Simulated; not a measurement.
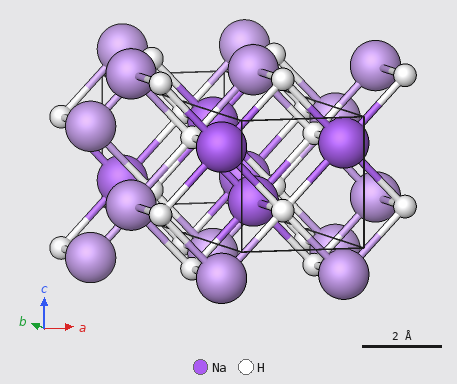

Structure drawing (ball-and-stick), viewed slightly off an axis. The edges of the conventional unit cell are marked. Bonded neighbours in the next cells are drawn too, in fainter colours.

NaH, space group Cmcm (No. 63), a = 3.261 Å, b = 11.593 Å, c = 3.354 Å, α = 90.00°, β = 90.00°, γ = 90.00°. Provenance: a structure type filled with these elements by a generator (whether the compound takes this form wasn't checked). Earlier steps of the study may have refined or changed the cell and positions. An electronic-structure calculation with the program was run on it.

This one geometry was computed with an electronic-structure code (DFT, plane waves, PAW) at three levels of theory: HSE06, r2SCAN and PBE.

### How does the band gap change with the level of theory?

PBE: a gap of 3.02 eV, indirect; r2SCAN: a gap of 3.44 eV, indirect; HSE06: a gap of 3.98 eV, indirect.

### Collect the results in a table.

| level | cutoff (eV) | k-mesh of the run's cell | gap (eV) | pressure (GPa) |
| --- | --- | --- | --- | --- |
| HSE06 | 420 | 6×6×6 | 3.98 | -0.3 |
| r2SCAN | 500 | 8×8×8 | 3.44 | -0.4 |
| PBE | 420 | 8×8×8 | 3.02 | 0.0 |

Gaps are taken on the k-mesh or band path of each run.

Wall time of the runs with 4 atoms in the input: PBE single point, 38 s; r2SCAN single point, 66 s; HSE06 single point, 11 min. They ran on one thread of Arm Neoverse V1. This isn't a like-for-like benchmark. The hosts were shared, so the times are rough. The program was a development build.
